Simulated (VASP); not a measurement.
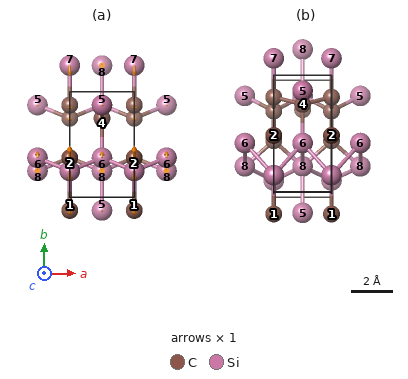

The structure of crystalline SiC (a generated structure, set up in Pm) before (left) and after (right) a relaxation, at one scale. The orange arrows give the displacements (the part carried along by the change of the cell is left out), at their true length.

The picture is a ball-and-stick view of the cell of the calculation, seen along the c axis.

The run lets cell and atoms move.

Method: VASP 6.6.1, Kohn-Sham DFT of a periodic cell, PBE, VASP PAW PBE potentials, recommended.

Input file:
```
ALGO = Normal ; EDIFF = 1E-6
EDIFFG = -0.01 ; ENCUT = 600
GGA = PE ; IBRION = 2
ISIF = 3 ; ISMEAR = 0
KPAR = 2 ; LASPH = T
LCHARG = F ; LREAL = F
LWAVE = F ; NELM = 60
NSW = 60 ; PREC = Accurate
SIGMA = 0.02
```

Run as
```bash
cat potpaw_PBE.64/C/POTCAR potpaw_PBE.64/Si/POTCAR > POTCAR
mpirun -np 2 vasp_std > vasp.out
```

What changed between the two?

Answer. The relaxation stopped without meeting its thresholds, so the last structure isn't shown to be converged. A C atom moves most relative to the cell: 0.75 Å roughly along [0 1 1]. Largest moves by element: C 0.75 Å, Si 0.55 Å. The drawn cell changes as follows: a 3.186 → 2.852 Å (−10.5 %), b 5.518 → 5.955 Å (+7.9 %), c 5.518 → 5.124 Å (−7.1 %), α 109.5° → 101.3°; the volume changes by −6.7 %. Among the contacts that change: C–Si 1.951 → 2.889 Å, C–Si 3.186 → 2.479 Å, Si–Si 3.736 → 3.092 Å, Si–Si 3.186 → 2.544 Å. New bonds form, among them: C–C (1.95 → 1.47 Å), C–C (1.95 → 1.57 Å). Bonds break, among them: C–Si (1.95 → 2.89 Å). Among the angles between lasting bonds that change: C–Si–Si 109.5° → 68.1°, Si–Si–Si 109.5° → 74.9°, C–Si–Si 109.5° → 130.8°. The space group stays Pm (No. 6). After 59 geometry steps the energy has fallen by 5.185 eV per cell of the calculation. The largest force component goes from 10 to 1.5 eV/Å. The pressure goes from 19.83 to 0.17 GPa.

Time and hardware: the PBE cell relaxation behind this (8 atoms in its input) lasted 27 min of wall time on 2 MPI ranks of AMD EPYC 9R14 (Zen 4). The host was shared with other jobs.
